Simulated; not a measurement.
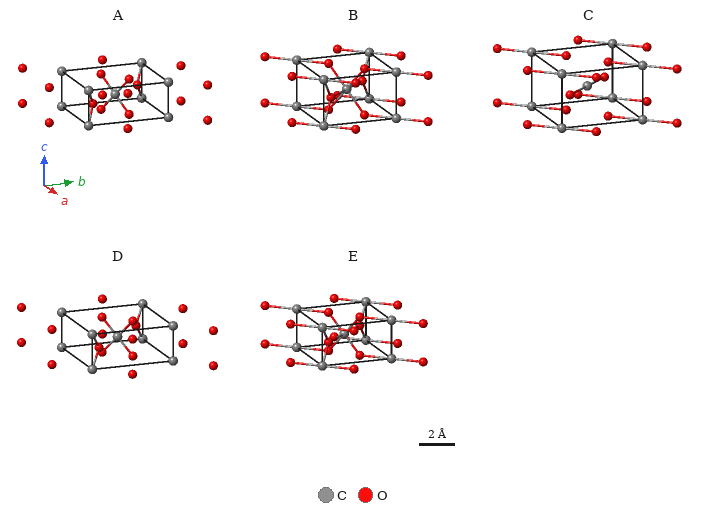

5 geometries from one relaxation of crystalline CO₂ (built on the MgF2-58 type type), in shuffled order. The picture is a ball-and-stick view of the cell of the calculation, seen slightly off an axis.

These are results of DFT, PBEsol, plane waves, PAW, not measurements. (plane-wave cutoff 420 eV; k-point mesh 4 × 4 × 6; occupations fermi dirac; smearing width 0.03 eV; no spin polarisation; cell and atoms relaxed; force threshold 0.01 eV/Å; at most 120 steps)

**Put them in the order of the run, from the start to the converged end.**

C, B, E, A, D. They are steps 0, 3, 6, 9, 23, at +16.161 eV per cell of the calculation, +8.280 eV per cell of the calculation, +1.773 eV per cell of the calculation, +63.9 meV per cell of the calculation relative to the last. After 18 accepted moves (23 points after the start) the energy has fallen by 16.161 eV per cell of the calculation. The largest force component goes from 0.62 to 0.00039 eV/Å. The pressure goes from −36.65 to −0.01 GPa. The line search rejected the trial step at point 21 of the run, counted from 0. The SCF was repeated 4 times at an unchanged geometry on a basis and grid sized afresh for the cell, which shifted the energy by 17.0 meV per cell of the calculation at most. The largest moves relative to the cell, 0.43 Å, are those of O atoms. C stays in place. Cell: a 4.964 → 5.022 Å (+1.2 %), b 5.061 → 5.071 Å (+0.2 %), c 3.306 → 2.137 Å (−35.4 %). Volume −34.5 %. Among the contacts that change: C–O 2.166 → 1.459 Å, C–O 2.154 → 2.575 Å. New near contacts form: C–O (2.17 → 1.46 Å). The space group stays Pnnm (No. 58).

A run of the PBEsol relaxation behind this (6 atoms in its input) took 23 s on 2 threads of Intel Xeon 6975P-C (Granite Rapids), with a peak memory of 0.42 GiB. Launch command: `dft run input.yaml --threads 2 --pin off --max-ram 2211MiB --backend cpu --events-out ev --progress --plain --runs-dir out`. The host was shared, and the program was a development build.
